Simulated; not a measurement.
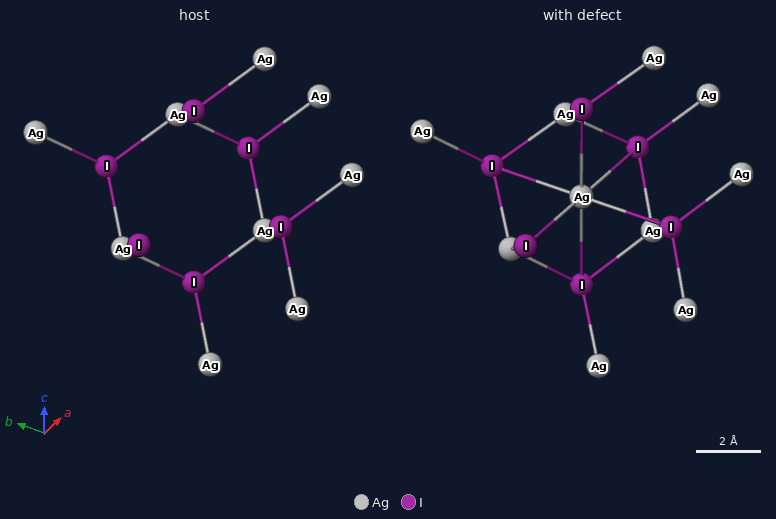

Left: perfect AgI. Right: the same region with one point defect, after relaxing the atoms in a supercell of 64 sites. The picture is a ball-and-stick view of the atoms within 5.4 Å of one point, in a slice 5.0 Å thick across the line of sight, seen from a free direction.

Theory: DFT, PBEsol, PAW, plane waves. Settings: plane-wave cutoff 420 eV; k-point mesh 1 × 1 × 1; mesh shifted by (0.25, 0.25, 0.25); collinear spin. Fermi-Dirac smearing of 0.01 eV. The axes drawn are those of the host's conventional cell.

Which defect is it?

An extra silver atom is put between the host's atoms (an interstitial).

The charge state of the cell is 0.

What does the relaxation do around it?

The Ag atom starts at a place that has, in the undisturbed host, about 4 Ag at 2.79 to 2.80 Å, 6 I at 3.22 to 3.23 Å around it and ends with 4 Ag at 2.80 to 2.81 Å, 6 I at 3.29 to 3.31 Å. Of the host's atoms, an iodine atom moves furthest from its site, by 0.08 Å. The cell's net moment is 0.95 μB.

The PBEsol relaxation behind this (65 atoms in its input) took 20 s of wall time on one NVIDIA GB300 GPU, with 8 threads of Arm Neoverse V2. The machine was shared, so the time is rough. The program was a development build.
